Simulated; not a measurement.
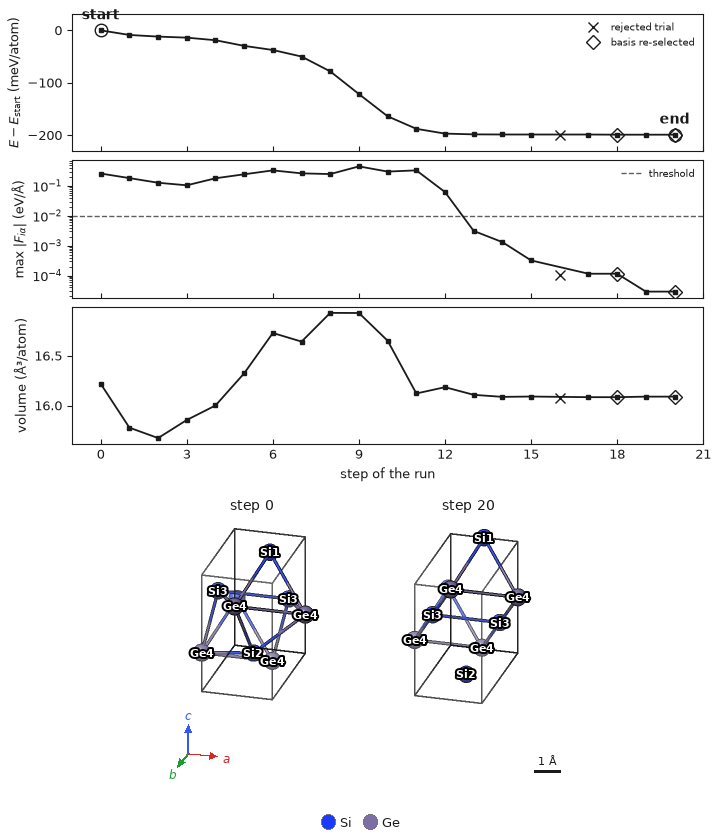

First and last geometry of a relaxation of crystalline Si₃Ge (a generated structure, set up in Pmm2), with the history of the run. Style: ball-and-stick. Shown: the cell of the calculation, from a free direction.

All numbers below come from DFT PBE, scalar-relativistic, plane waves, PAW. (plane-wave cutoff 420 eV; k-point mesh 16 × 10 × 10; occupations gaussian; smearing width 0.1 eV; no spin polarisation; cell and atoms relaxed; force threshold 0.01 eV/Å; at most 80 steps)

### Read the history and describe the run.

It converged. Over 17 accepted moves (20 points after the start) the energy falls by 199 meV per atom. Largest force component: 0.26 eV/Å at the start, under 0.0001 eV/Å at the end. Pressure: −1.80 GPa at the start and 0.00 GPa at the end. The line search rejected the trial step at point 16 of the run, counted from 0. At 2 points the geometry stayed and the basis and grid were re-selected for the new cell (energy shift of 0.3 meV per atom at most each time). The largest moves relative to the cell, 0.79 Å, are those of Si1, Si2, Si3 and Ge4. Si1 goes along +c. By element the largest moves are Si 0.79 Å, Ge 0.79 Å. The volume changes by −0.8 %, with a 2.848 → 2.709 Å (−4.9 %), b 4.619 → 5.034 Å (+9.0 %), c 4.932 → 4.720 Å (−4.3 %). Near-neighbour distances that change, for instance: Si1–Si3 2.835 → 3.706 Å, Si2–Ge4 2.835 → 3.706 Å, Si3–Ge4 2.835 → 2.517 Å, Si1–Si2 2.835 → 2.517 Å. Among the angles between lasting bonds that change: Ge4–Si3–Ge4 109.1° → 180.0°. The space group (tolerance 0.01 Å) goes from Pmm2 (No. 25) to Pmmm (No. 47).

Time and hardware: the PBE cell relaxation behind this (4 atoms in its input) took 16 min of wall time on one thread of Intel Xeon Platinum 8259CL (Skylake/Cascade Lake), with a peak memory of 0.85 GiB. Command: `dft run input.yaml --threads 1 --pin off --max-ram 2560MiB --backend cpu --events-out ev --progress --plain --runs-dir out`. The host was shared, so the time is rough. The program was a development build.
